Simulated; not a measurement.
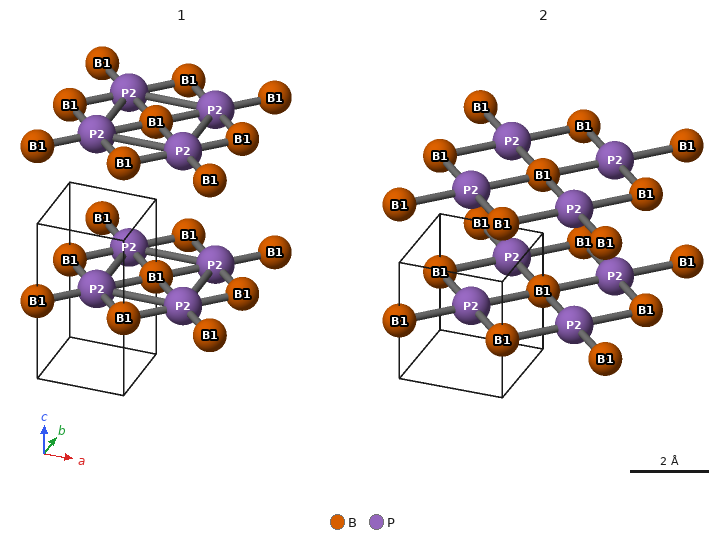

Two geometries of a crystal of BP (a generated structure, set up in Cmmm) (coarse preliminary run), drawn at one scale. One is the start of a relaxation, the other its converged end. Style: ball-and-stick. Shown: the cell of the calculation, repeated 2 × 2 × 2 with one cell outlined, from a free direction.

These are results of an electronic-structure code, DFT PBE, scalar-relativistic, plane waves, PAW, not measurements. (plane-wave cutoff 420 eV; k-point mesh 8 × 8 × 4; occupations gaussian; smearing width 0.1 eV; no spin polarisation; cell and atoms relaxed; force threshold 0.04 eV/Å; at most 70 steps)

> Which of the two is the end point?

Structure 2 is the relaxed one. Over 12 accepted moves (15 points after the start) the energy falls by 1765 meV per atom. All forces vanish by symmetry, so only the cell relaxes. The pressure goes from 92.93 to −0.14 GPa. The line search rejected the trial step at point 13 of the run, counted from 0. The SCF was repeated twice at an unchanged geometry on a basis and grid sized afresh for the cell, which shifted the energy by 17.9 meV per atom at most. The atoms keep their places relative to the cell (all moves are under 0.005 Å). The drawn cell changes as follows: a = b 2.419 → 2.864 Å (+18.4 %), c 4.547 → 3.406 Å (−25.1 %), γ 92.4° → 90.0°; the volume changes by +5.1 %. Among the contacts that change: P2–P2 2.419 → 2.864 Å, B1–P2 1.674 → 2.025 Å, B1–P2 (another image) 1.746 → 2.025 Å. The space group (tolerance 0.01 Å) goes from Cmmm (No. 65) to P4/mmm (No. 123).

Time and hardware: the PBE cell relaxation behind this (2 atoms in its input) took 9.2 s on one thread of AMD EPYC 9R45 (Zen 5), with a peak memory of 0.33 GiB. Command: `dft run input.yaml --threads 1 --pin off --max-ram 2560MiB --backend cpu --events-out ev --progress --plain --runs-dir out`. The host was shared, and the program was a development build.
